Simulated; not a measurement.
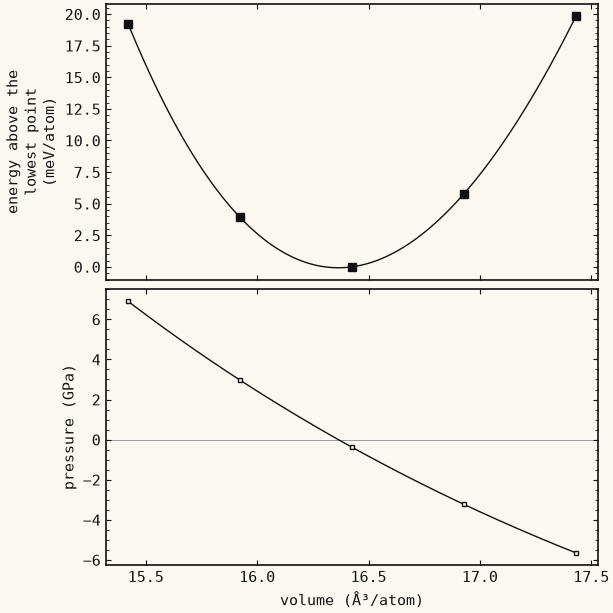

The figure shows the energy above the lowest point and pressure against volume for SnO, space group Fm-3m (No. 225) (one of a set of cubic test structures, which need not be the stable phase).

Method: equation of state of a cubic crystal from periodic Kohn-Sham density functional theory without spin, third-order Birch-Murnaghan fit to the free energies; pressure of the converged LAPW basis (development build). Level: r2SCAN.

- structure type: rock salt
- atoms in cell: 2
- space group number: 225
- lattice centring: face-centred primitive
- k mesh: 12×12×12
- occupation method: Fermi–Dirac
- occupation width: 0.1 eV
- datasets: all-electron LAPW
- density tolerance: 1e−09 eV
- bands: 18
- dirac inner shells: no
- nucleus: point
- search for lower states: default

Question: Give the fitted equation-of-state parameters.

Answer: A third-order Birch–Murnaghan fit gives V0 = 16.36 Å³/atom, B0 = 102 GPa and B′ = 4.3.

Question: Read off the course of the pressure.

Answer: It falls from 6.9 GPa at volume 15.42 Å³/atom to −5.7 GPa at 17.43 Å³/atom, and changes sign near 16.37 Å³/atom.

Keep in mind: cubic model structure, not the ambient form.
